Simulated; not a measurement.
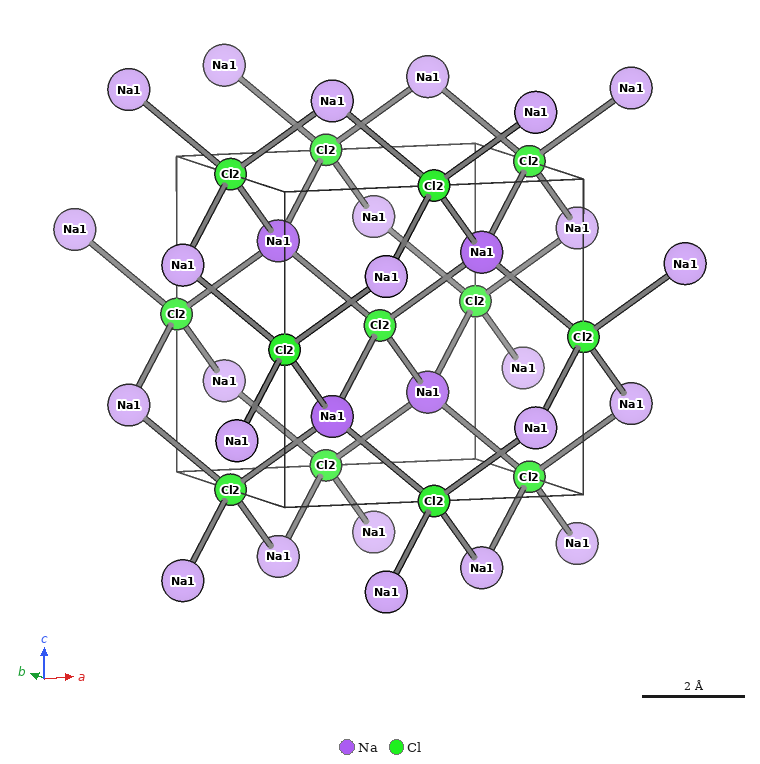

**Figure 1.** The input geometry (ball-and-stick view of the cell 4 times as large as that of the calculation, set on its symmetry axes, seen slightly off an axis; neighbours outside the cell are drawn fainter; atoms are numbered from 1 in the order of the input). Near neighbours in the crystal (not all of them lie inside the picture): Na has 4 Cl at 2.71 Å; Cl has 4 Na at 2.71 Å.

# Phonon calculation, with input and output: NaCl

System: NaCl (F-43m, 2 atoms in the cell).
Method: DFT PBE, scalar-relativistic, plane waves, PAW, no spin polarisation.

The structure was made by a generator, so it may or may not be a known phase. Figures and captions count atoms from 1; the log counts them from 0 in places.

The program's output:
```
Warning: phonons: the dynamical matrix that this run interpolates holds no multipole term above the dipole-dipole one, and a site of this crystal is no centre of inversion, so its interpolated transverse optical and acoustic branches and sound speeds can stay off near Gamma, and the density of states and the thermodynamics with them. What a run solves at a wave vector of phonons.qpoints, Gamma apart, where the deck admits one, is free of this, and under fd what a larger phonons.supercell samples
Engine: dft, aarch64-unknown-linux-gnu
Pseudopotentials: kind: paw
Pseudopotential: Na, paw, valence charge 9, recommended cutoff 420 eV (normal), Na.paw
Pseudopotential: Cl, paw, valence charge 7, recommended cutoff 420 eV (normal), Cl.paw
Functional definition: PBE
  parameter kappa = 0.804
  parameter beta = 0.06672455060314922
  exchange = pbe_x(kappa = kappa, mu = beta*pi^2/3)
  correlation = pbe_c(beta = beta)
Crystal: 2 atoms, lattice volume = 61.165 Å³
Basis set: ecut = 420 eV, 1243 PW (Γ), exchange–correlation on 60×60×60 points (8 copies of the dense FFT grid, shifted against one another)
Bands: 12, of which v1, the nominal top of the filled ones, is band 8 counted from 1 (7 counted from 0)
Symmetry: 24 space group operations
k-points: 95 of 512 (irreducible under 4 space group operations, time reversal used)
Non-local potential: Na, projectors of the file, l = 0: 3, l = 1: 2, l = 2: 1
Non-local potential: Cl, projectors of the file, l = 0: 2, l = 1: 2, l = 2: 2
PAW form: soft (Blöchl's): semilocal exchange-correlation on the pseudo side does not see the compensation charge
PAW one-centre angular grid: Na, 110 points (default); XC on 64 Gauss nodes
PAW one-centre angular grid: Cl, 110 points (default); XC on 64 Gauss nodes
Initial density: superposition of atomic densities (neutral atoms: chi_scale 0, normalization atom), corrected by the library's trained network
Initial wavefunctions: pseudopotential atomic-orbital guess
Functional: x = pbe(κ = 0.804, μ = 0.2195149727645171), c = pbe(β = 0.06672455060314922)
SCF iter   1: F=—  HF=-2569.421263 eV  |F-HF|=—  |Δ(HF+E_count)|=         —  Δρ=5.80e-4  dr2=8.32e-5  ethr=1.77e-3  ⟨swp⟩=4.9  Hψ=5748  notcnv=0  defer=172
preconditioner: auto → none  [insulator: Δε(μ)=4.833 eV  Ē_g=12.712 eV  n_scr=14 (ndim 8)  ℏωp=13.4 eV  f_vac=0.260  ε∞_Penn≈2.1]
SCF iter   2: F=—  HF=-2569.420816 eV  |F-HF|=—  |Δ(HF+E_count)|=   4.47e-4  Δρ=4.81e-4  dr2=2.07e-4  ethr=5.20e-7  ⟨swp⟩=3.0  Hψ=3136  notcnv=0  defer=190
SCF iter   3: F=—  HF=-2569.420768 eV  |F-HF|=—  |Δ(HF+E_count)|=   4.86e-5  Δρ=2.40e-4  dr2=4.92e-5  ethr=5.20e-7  ⟨swp⟩=2.0  Hψ=1547  notcnv=0  defer=187
SCF iter   4: F=—  HF=-2569.420767 eV  |F-HF|=—  |Δ(HF+E_count)|=   9.05e-7  Δρ=4.94e-5  dr2=2.34e-6  ethr=3.08e-7  ⟨swp⟩=2.1  Hψ=1626  notcnv=0  defer=166
SCF iter   5: F=—  HF=-2569.420771 eV  |F-HF|=—  |Δ(HF+E_count)|=   4.15e-6  Δρ=8.93e-6  dr2=3.92e-8  ethr=1.46e-8  ⟨swp⟩=2.0  Hψ=1638  notcnv=0
SCF iter   6: F=—  HF=-2569.420768 eV  |F-HF|=—  |Δ(HF+E_count)|=   3.16e-6  Δρ=2.37e-6  dr2=3.74e-9  ethr=2.45e-10  ⟨swp⟩=2.0  Hψ=1900  notcnv=0
SCF iter   7: F=—  HF=-2569.420768 eV  |F-HF|=—  |Δ(HF+E_count)|=   4.38e-9  Δρ=6.32e-7  dr2=2.91e-10  ethr=2.34e-11  ⟨swp⟩=2.9  Hψ=1872  notcnv=0
SCF iter   8: F=-2569.420768 eV  HF=-2569.420768 eV  |F-HF|=2.18e-11  |Δ(HF+E_count)|=  4.00e-11  Δρ=2.03e-7  dr2=2.99e-11  ethr=1.00e-12  ⟨swp⟩=7.0  Hψ=5818  notcnv=0
SCF 1 converged in 8 iterations: F = -2569.420768 eV  dr2 = 2.99e-11
  greatest PAW one-centre occupation: 0.999 electrons in one spin orbital (limit 2), on the Na atom at site 0 (counted from 0), in its partial waves of l = 0
```

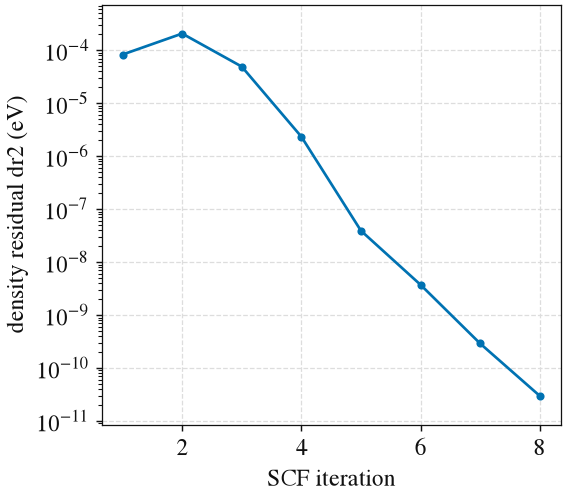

**Figure 2.** Convergence of the self-consistent field: density residual dr2 against the SCF iteration. The residual comes down, with one marked jump up, by a factor of about 2.5, at step 2.

```
DFPT response loops at Γ: preconditioner auto → none (the input reference at scf.mixing.eps_inf says where Resta's filter doesn't serve); β = 0.50; Broyden in place of MSR1
NSCF: frozen V_eff on 29 k-points
NSCF: frozen V_eff on 576 k-points
DFPT response loops at q = (0, 0, 0.25) (fractional): mixed as the last ones told, above
NSCF: frozen V_eff on 300 k-points
DFPT response loops at q = (0, 0, -0.5) (fractional): mixed as the last ones told, above
NSCF: frozen V_eff on 328 k-points
DFPT response loops at q = (0, 0.25, 0.25) (fractional): mixed as the last ones told, above
NSCF: frozen V_eff on 1024 k-points
DFPT response loops at q = (0, 0.25, -0.5) (fractional): mixed as the last ones told, above
NSCF: frozen V_eff on 576 k-points
DFPT response loops at q = (0, 0.25, -0.25) (fractional): mixed as the last ones told, above
NSCF: frozen V_eff on 190 k-points
DFPT response loops at q = (0, -0.5, -0.5) (fractional): mixed as the last ones told, above
NSCF: frozen V_eff on 328 k-points
DFPT response loops at q = (0.25, -0.5, -0.25) (fractional): mixed as the last ones told, above
SCF converged after 8 iterations
Free energy (F): -2569.420768 eV
Harris-Foulkes:  -2569.420768 eV  (|F-HF|=2.18e-11)
Internal energy: -2569.420768 eV  (E = F + TS)
E sigma→0 (E₀):  -2569.420768 eV
Fermi energy:    -1.198390 eV
--- Per-component energies (eV) ---
  E_band       = -267.245419
  E_kinetic    = 282.565800
  E_local      = -1763.923719  (includes V_loc(G=0)·N_el)
  E_nonlocal   = 143.583081
  E_hartree    = 640.113741
  E_xc         = -146.775379
  E_vxc        = -172.927064  (∫ρ·V_xc dr)
  E_paw        = -922.539445  (= ΣΔE_a)
  E_vpaw       = -36.771164  (= ΣTr[D̂ρ^β])
  E_aug_tail   = 0.000066  (compensation charges beyond the density's cutoff)
  E_ewald      = -802.444913
  E_smearing   = -0.000000  (= −TS)
  E_closure    = -0.000000  (closes the sum)
  Σ components = -2569.420768   (vs F -2569.420768, Δ=0.00e0)
--- Band table (eV; the first three rows and the last of 95) ---
  k-point 0: bands = ["-49.9810", "-21.8983", "-21.8983", "-21.8983", "-13.2747", "-1.1984", "-1.1984", "-1.1984", "3.6512", "9.8329", "9.8329", "9.8329"]
  k-point 1: bands = ["-49.9810", "-21.9001", "-21.8985", "-21.8985", "-13.2565", "-1.3800", "-1.2118", "-1.2118", "3.9975", "9.4509", "9.9283", "9.9283"]
  k-point 2: bands = ["-49.9809", "-21.9042", "-21.8990", "-21.8990", "-13.2120", "-1.7564", "-1.2435", "-1.2435", "4.8252", "8.6940", "9.8074", "9.8074"]
  k-point 94: bands = ["-49.9808", "-21.9096", "-21.9030", "-21.9016", "-13.1073", "-1.8410", "-1.7820", "-1.5244", "6.5928", "8.2742", "8.5972", "9.2360"]
--- Phonons (Γ-DFPT): 2 representative perturbations + reference, on 95 of 512 k-points (Σ response iterations 7) ---
  k mesh reduced under 4 symmetry operations, with k and −k counted as one. Each operation leaves every solved perturbation unchanged. A smaller set is not considered because the run solves the response to a homogeneous field
  ASR residual: 2.854e-4 → 0.000e0 eV/Å²; symmetrization residual: 1.979e-6 eV/Å²
  ASR residual per site (eV/Å²): 2.85e-4 2.59e-4
  Γ frequencies (cm⁻¹): 0.00 0.00 0.00 184.74 184.74 184.74
  ε∞ (high-frequency dielectric tensor):
        2.074968     0.000000     0.000000
       -0.000000     2.074968    -0.000000
        0.000000     0.000000     2.074968
  ε⁰ (static dielectric tensor: ions relaxed, cell fixed):
        3.803069     0.000000    -0.000000
       -0.000000     3.803069    -0.000000
       -0.000000    -0.000000     3.803069
  ε⁰ − ε∞ (ionic part):
        1.728101    -0.000000    -0.000000
       -0.000000     1.728101    -0.000000
       -0.000000    -0.000000     1.728101
  softest optical mode at Γ: 184.74 cm⁻¹; the repairs (sum rule, projections) moved no ω² at Γ by more than (1.88 cm⁻¹)²
  Born effective charges Z* (e; rows j = field, columns β = displacement):
    site 0:
         1.01111   -0.00000   -0.00000
         0.00000    1.01111   -0.00000
         0.00000   -0.00000    1.01111
    site 1:
        -1.01111    0.00000    0.00000
        -0.00000   -1.01111    0.00000
         0.00000    0.00000   -1.01111
  Z* charge neutrality: 2.698e-5 e pre-enforcement
  k-mesh period / interband length: 35.4 Å / 1.14 Å = 30.91 at k = (0.0000, 0.0000, 0.0000), direct gap 4.850 eV — 14 or more, which is no proof of convergence
  optical modes at Γ without the LO–TO term, one row a degenerate level:
      ω (cm⁻¹)  modes    IR ((D/Å)²/amu)
        184.74      3             5.0739
  optical modes at Γ + LO–TO along q̂ = [1.0000, 0.0000, 0.0000]:
      ω (cm⁻¹)  modes    IR ((D/Å)²/amu)
        184.74      2             3.3826
        250.10      1             1.6913
  optical modes at Γ + LO–TO along q̂ = [0.0000, 1.0000, 0.0000]:
      ω (cm⁻¹)  modes    IR ((D/Å)²/amu)
        184.74      2             3.3826
        250.10      1             1.6913
  optical modes at Γ + LO–TO along q̂ = [0.0000, 0.0000, 1.0000]:
      ω (cm⁻¹)  modes    IR ((D/Å)²/amu)
        184.74      2             3.3826
        250.10      1             1.6913
--- Phonons (arbitrary-q DFPT): 8 irreducible q on the 4×4×4 mesh ---
  q = [0.0000, 0.0000, 0.0000] (star 1, of the zone-centre solve; hermiticity 2.26e-6, symmetrization 1.43e-13): 0.00 0.00 0.00 184.74 184.74 184.74
  q = [0.0000, 0.0000, 0.2500] (star 8, 2 solved perturbations on 288 of 512 k-point pairs; hermiticity 2.41e-6, symmetrization 1.26e-12): 28.04 28.04 92.80 184.69 184.69 231.67
  q = [0.0000, 0.0000, -0.5000] (star 4, 2 solved perturbations on 150 of 512 k-point pairs; hermiticity 1.03e-6, symmetrization 4.96e-13): 39.30 39.30 156.80 184.73 184.73 193.38
  q = [0.0000, 0.2500, 0.2500] (star 6, 4 solved perturbations in 528 linear systems a pass and spin channel, the states on 164 of 512 k-point pairs; hermiticity 1.98e-6, symmetrization 2.57e-12): 47.78 47.78 89.54 185.09 185.09 231.97
  q = [0.0000, 0.2500, -0.5000] (star 24, 4 solved perturbations in 1600 linear systems a pass and spin channel, the states on 512 of 512 k-point pairs; hermiticity 1.25e-6, symmetrization 3.64e-13): 56.43 82.60 137.16 184.71 186.84 196.10
  q = [0.0000, 0.2500, -0.2500] (star 12, 4 solved perturbations in 904 linear systems a pass and spin channel, the states on 288 of 512 k-point pairs; hermiticity 1.66e-6, symmetrization 1.11e-12): 41.76 86.13 119.62 184.22 188.98 204.13
  q = [0.0000, -0.5000, -0.5000] (star 3, 4 solved perturbations in 308 linear systems a pass and spin channel, the states on 95 of 512 k-point pairs; hermiticity 2.19e-6, symmetrization 9.08e-13): 68.75 68.75 154.43 184.79 184.79 192.96
  q = [0.2500, -0.5000, -0.2500] (star 6, 4 solved perturbations in 502 linear systems a pass and spin channel, the states on 164 of 512 k-point pairs; hermiticity 1.98e-6, symmetrization 1.33e-12): 86.01 90.40 144.21 175.19 186.83 188.51
  sum rule: each row above includes the acoustic sum rule's correction from the zone centre's row sums; it moved no ω² by more than (1.84 cm⁻¹)²
  mesh force constants: q→R imaginary residual 1.73e-18; ASR residual 2.854e-4 → 0.000e0 eV/Å²; symmetrization residual 1.776e-15 eV/Å²
  interpolated dispersion: 51 rows × 6 modes
  density of states and harmonic sums: on the 20×20×20 q-mesh, interpolated from the force constants of a 4×4×4 supercell (with the dipole–dipole term)
  largest difference from the sums on the solved wave vectors: F 1.14e-2 eV, S 1.55e-5 and C_V 4.00e-6 eV/K
  zero-point energy: 0.050927 eV/cell   skipped modes (ω ≤ 0): 3   left out of the sums: 6.25e-5 of the cell's modes: C_V's classical limit lies that fraction below 3 k_B per atom; for a crystal, a wire or a layer, F and S can be off by more, and a phonons.interpolated_qmesh denser along its periods is the remedy for the sampling
```

File optical_modes.tsv:
```
# format = dft-optical-modes/1
# cell_volume_ang3 = 6.1164598842438124e1
# eps_inf = 2.0749681196922025e0 1.232595164407831e-32 0e0 -8.474091755303838e-33 2.0749681196922025e0 -8.217301096052206e-33 1.6434602192104412e-32 8.08890576642639e-33 2.074968119692203e0
# One row of degenerate optical modes each, rigid motions of the cell and of its bodies left out; wavenumber_inv_cm is that of the modes' mean omega^2, negative where that is. nan stands for what is not given.
# A row whose q is 0 0 0 is without the LO-TO term; the others hold that term of the approach to the zone centre along q, a Cartesian unit vector.
# oscillator_strength: the sum of Re conj(p) p^T over the row's modes, p that of Z* e/sqrt(mass) over the atoms, about the cell's centre of mass, e the mode's unit eigenvector; ir_intensity: its trace, 23.0708 in its unit to 1 in that of the other. The rows at q 0 0 0 hold the undamped dielectric function at nu cm^-1, of a cell of V A^3: eps_inf + (4.92064e7/V) sum oscillator_strength/(nu_row |nu_row| - nu^2). That is of the vibrations: a cell of net charge Q e and mass M amu holds -(4.92064e7/V) Q^2/(M nu^2) besides, of its free fall, and where the turns of a body are left out the sum lacks their strength.
# q_x	q_y	q_z	wavenumber_inv_cm	degeneracy	ir_intensity[(D/angstrom)^2/amu]	oscillator_strength_xx[e^2/amu]	oscillator_strength_xy[e^2/amu]	oscillator_strength_xz[e^2/amu]	oscillator_strength_yy[e^2/amu]	oscillator_strength_yz[e^2/amu]	oscillator_strength_zz[e^2/amu]
0e0	0e0	0e0	1.847367857487483e2	3	5.07385058685873e0	7.33084818998384e-2	-3.490892116851699e-35	-1.1915578425520796e-33	7.330848189983839e-2	-1.0408340855860843e-17	7.330848189983843e-2
1e0	0e0	0e0	1.847367857487483e2	2	3.3825670579058205e0	6.466358742925595e-65	-1.8222456849966365e-33	-1.1915578425520796e-33	7.330848189983842e-2	-1.3877787807814457e-17	7.330848189983843e-2
1e0	0e0	0e0	2.501006288073173e2	1	1.6912835289529096e0	7.33084818998384e-2	1.787336763828119e-33	0e0	4.3577122654051516e-65	0e0	0e0
0e0	1e0	0e0	1.847367857487483e2	2	3.382567057905819e0	7.33084818998384e-2	1.7873367638281185e-33	-1.1915578425520799e-33	1.445754884797117e-32	3.2555505802206855e-17	7.33084818998384e-2
0e0	1e0	0e0	2.5010062880731726e2	1	1.6912835289529085e0	4.529597736078855e-65	-1.8222456849966348e-33	1.3127293965183161e-48	7.330848189983835e-2	-5.281077079583065e-17	3.8044404136759373e-32
0e0	0e0	1e0	1.847367857487483e2	2	3.3825670579058182e0	7.33084818998384e-2	-3.490892116851665e-35	-4.931977308243129e-49	7.330848189983835e-2	1.9841219666952998e-17	5.370101626305135e-33
0e0	0e0	1e0	2.501006288073173e2	1	1.6912835289529096e0	1.93676100684673e-65	5.291579807895978e-49	-1.1915578425520784e-33	1.445754884797117e-32	-3.2555505802206855e-17	7.33084818998384e-2
```

File phthermo.tsv:
```
# format = dft-phthermo/1
# interpolated_qmesh = 20 20 20
# force_constants_supercell = 4 4 4
# non_analytic_term = included (the dipole-dipole term of the run's Born effective charges and high-frequency dielectric tensor (where they are solved with the displacements' responses and are means over more operations than the force constants, of those that the k mesh gives, averaged as the force constants are; where they are of points inside a basis, what they differ from the k mesh's own by stays in what lies between the sampled wave vectors) is in the interpolated dynamical matrix, and no dipole-quadrupole or higher term is, so what lies between sampled wave vectors stays as converged as the mesh, the term itself as its tensors are in theirs, and near GAMMA the transverse optical and acoustic branches of a crystal with a site that is no centre of inversion can stay off; a row of a path at GAMMA holds the limit along its piece of the path (the whole path, where it does not jump; a piece that never leaves GAMMA stands at zero macroscopic field), a row of a mesh at GAMMA stands at zero macroscopic field with that point's weight, and on a cell with vacuum the term is the periodic stack's, or with phonons.isolated the sheet's or wire's own, and can move a branch further from a solve)
# zero_point_energy_ev = 5.0927230019e-2
# n_skipped_modes = 3
# share_of_modes_left_out = 6.2500000000e-5
# rigid_motions_known_by = declared
# t_k	f_vib_ev	s_ev_per_k	c_v_ev_per_k
0.0000	5.0927230019e-2	0.0000000000e0	0.0000000000e0
100.0000	3.7015296428e-2	3.2830642623e-4	3.6903413041e-4
200.0000	-1.1759901346e-2	6.2470546891e-4	4.7076843088e-4
300.0000	-8.4634560855e-2	8.2119184260e-4	4.9549028483e-4
400.0000	-1.7427596095e-1	9.6517983679e-4	5.0470302581e-4
500.0000	-2.7665326145e-1	1.0783233891e-3	5.0907183643e-4
600.0000	-3.8927559053e-1	1.1713700645e-3	5.1147347482e-4
700.0000	-5.1046022393e-1	1.2503320878e-3	5.1293139327e-4
800.0000	-6.3899657783e-1	1.3188907590e-3	5.1388161580e-4
900.0000	-7.7397277256e-1	1.3794572633e-3	5.1453490286e-4
1000.0000	-9.1467755934e-1	1.4336944499e-3	5.1500310520e-4
```

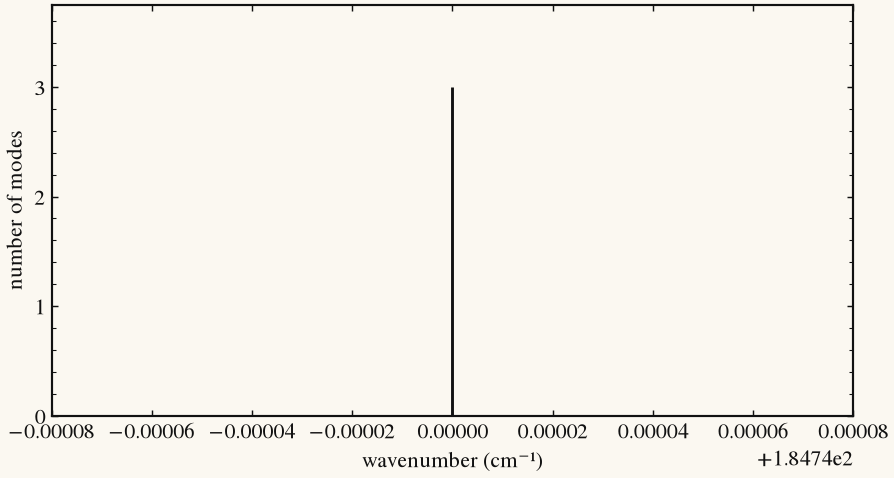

**Figure 3.** Optical phonons at the zone centre (no LO–TO term); neighbouring modes closer than 3 cm⁻¹ are counted in one stick. 3 modes from 185 to 185 cm⁻¹, none imaginary.

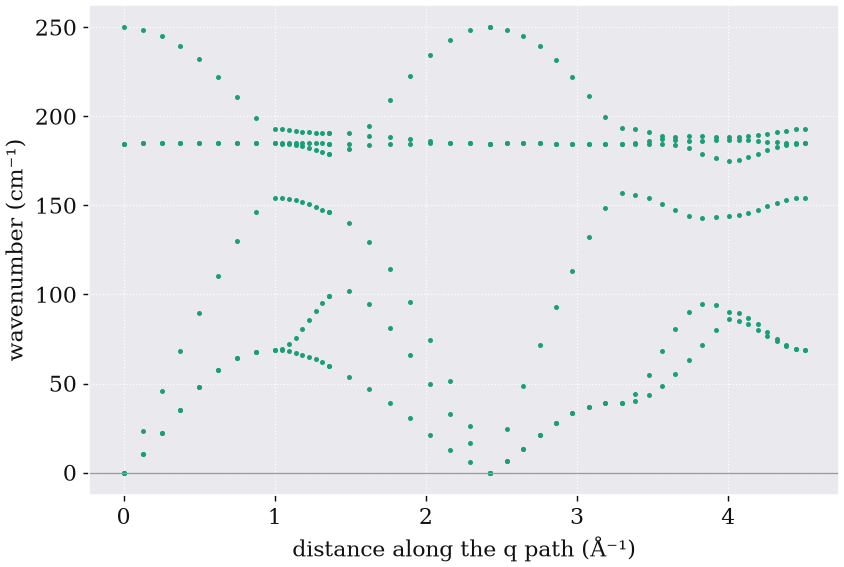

**Figure 4.** Phonon frequencies along the path of the input (imaginary ones negative). The highest is 250 cm⁻¹; no branch is clearly imaginary on this path.

The run was set up as follows.

Input file:
```yaml
crystal:
  lattice:
    - [0.0, 3.1272075937, 3.1272075937]
    - [3.1272075937, 0.0, 3.1272075937]
    - [3.1272075937, 3.1272075937, 0.0]
  atoms:
    - { symbol: Na, position: [0.75, 0.75, 0.75] }
    - { symbol: Cl, position: [0.5, 0.5, 0.5] }
basis:
  ecutwfc: 420
kpoints:
  mp_grid: { grid: [8, 8, 8] }
hamiltonian:
  xc: pbe
scf:
  occupations: { method: fixed }
output:
  eigenvalues: true
phonons:
  method: dfpt
  dielectric: true
  rigid_motions: translations
  eigenvectors: true
  qmesh: [4, 4, 4]
  temperatures: { t_max: 1000, t_step: 100 }
  qpath:
    path:
      - [[0.0, 0.0, 0.0], [-0.5, -0.5, 0.0], [-0.375, -0.375, 0.25]]
      - [[-0.375, 0.0, 0.375], [0.0, 0.0, 0.0], [0.0, 0.0, 0.5], [-0.5, -0.25, 0.25], [-0.5, -0.5, 0.0]]
    npoints: 8
```

Launched with:
```bash
dft run input.yaml --threads 1 --pin off --max-ram 2048MiB --backend cpu --events-out ev --progress --plain --runs-dir out
```

Summary:

- outcome: converged
- space group (tolerance 0.01 Å): F-43m (216)
- electrons treated: 16
- free energy: −2569.4208 eV
- Fermi energy: −1.198 eV
- gap on the k-point mesh: 4.85 eV
- ε∞ (xx, yy, zz): 2.08, 2.08, 2.08
- Born charges (mean of the diagonal): Na1 (1.01 e); Cl2 (−1.01 e)
- hardware: 1 thread of Arm Neoverse V2, 128 GiB of memory available, shared host
- wall time: 4.6 min
- peak memory: 1 GiB
